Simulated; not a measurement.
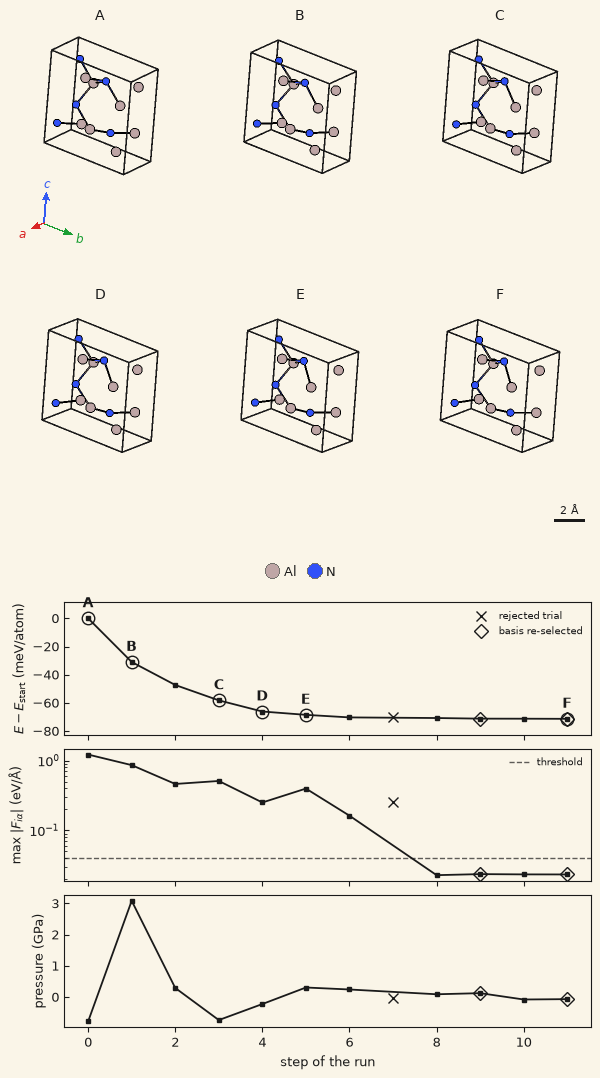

Frames of a relaxation of solid Al8N5 (a generated structure, set up in P1) (coarse preliminary run), marked on the history of the run. A ball-and-stick model of the cell of the calculation, seen slightly off an axis.

Case: 3 of 8 N atoms taken out at random.

Level of theory: DFT PBE, scalar-relativistic, plane waves, PAW. (plane-wave cutoff 420 eV; k-point mesh 3 × 3 × 3; occupations gaussian; smearing width 0.1 eV; no spin polarisation; cell and atoms relaxed; force threshold 0.04 eV/Å; at most 50 steps)

> What happens along the run?

An Al atom moves most relative to the cell: 0.56 Å along [1 −2 −1]. By element the largest moves are Al 0.56 Å, N 0.11 Å. Cell: a 5.914 → 6.110 Å (+3.3 %), b 5.914 → 6.109 Å (+3.3 %), c 6.260 → 6.022 Å (−3.8 %), α 105.3° → 104.7°, β 105.3° → 104.4°, γ 116.1° → 120.3°. Volume −1.6 %. Near-neighbour distances that change, for instance: Al–N 1.842 → 1.954 Å, Al–N 1.856 → 1.935 Å, Al–N 1.908 → 1.958 Å, Al–N 1.951 → 1.903 Å. Among the angles between lasting bonds that change: Al–N–Al 108.3° → 92.4°, Al–N–Al 107.3° → 92.4°, N–Al–N 112.3° → 99.8°. The space group (tolerance 0.01 Å) goes from P1 (No. 1) to Cm (No. 8). The energy falls by 71.3 meV per atom in 8 accepted moves (11 points after the start). The largest force component goes from 1.2 to 0.023 eV/Å. Pressure: −0.78 GPa at the start and −0.07 GPa at the end. The line search rejected the trial step at point 7 of the run, counted from 0. At 2 points the geometry stayed and the basis and grid were re-selected for the new cell (energy shift of 0.4 meV per atom at most each time). Cost: 68 s on 4 threads of Intel(R) Xeon(R) Processor @ 2.50GHz (Skylake/Cascade Lake) (shared host), peak memory 0.53 GiB. Energy changes below include the shifts from bases selected anew. From step 0 to 1: an Al atom moves most (0.14 Å), volume −6.5 %, energy −31.0 meV per atom. From step 1 to 3: an Al atom moves most (0.19 Å), volume +3.7 %, energy −27.2 meV per atom. From step 3 to 4: an Al atom moves most (0.19 Å), volume +0.4 %, energy −7.9 meV per atom. From step 4 to 5: an Al atom moves most (0.16 Å), volume +0.5 %, energy −2.4 meV per atom. From step 5 to 11: an Al atom moves most (0.08 Å), volume +0.6 %, energy −2.8 meV per atom.

| step | E − E(0), meV/atom | largest force component, eV/Å | pressure, GPa | volume, Å³/atom | note |
| --- | --- | --- | --- | --- | --- |
| 0 | 0.00 | 1.2186 | -0.78 | 13.102 |  |
| 1 | -30.98 | 0.8598 | 3.08 | 12.247 |  |
| 2 | -47.31 | 0.4620 | 0.29 | 12.574 |  |
| 3 | -58.22 | 0.5100 | -0.74 | 12.703 |  |
| 4 | -66.13 | 0.2508 | -0.23 | 12.748 |  |
| 5 | -68.49 | 0.3969 | 0.30 | 12.806 |  |
| 6 | -70.31 | 0.1623 | 0.24 | 12.826 |  |
| 7 | -69.97 | 0.2566 | -0.04 | 12.831 | rejected |
| 8 | -70.75 | 0.0228 | 0.09 | 12.846 |  |
| 9 | -71.19 | 0.0236 | 0.12 | 12.846 | same geometry, new basis |
| 10 | -71.23 | 0.0234 | -0.08 | 12.887 |  |
| 11 | -71.32 | 0.0234 | -0.07 | 12.887 | same geometry, new basis |
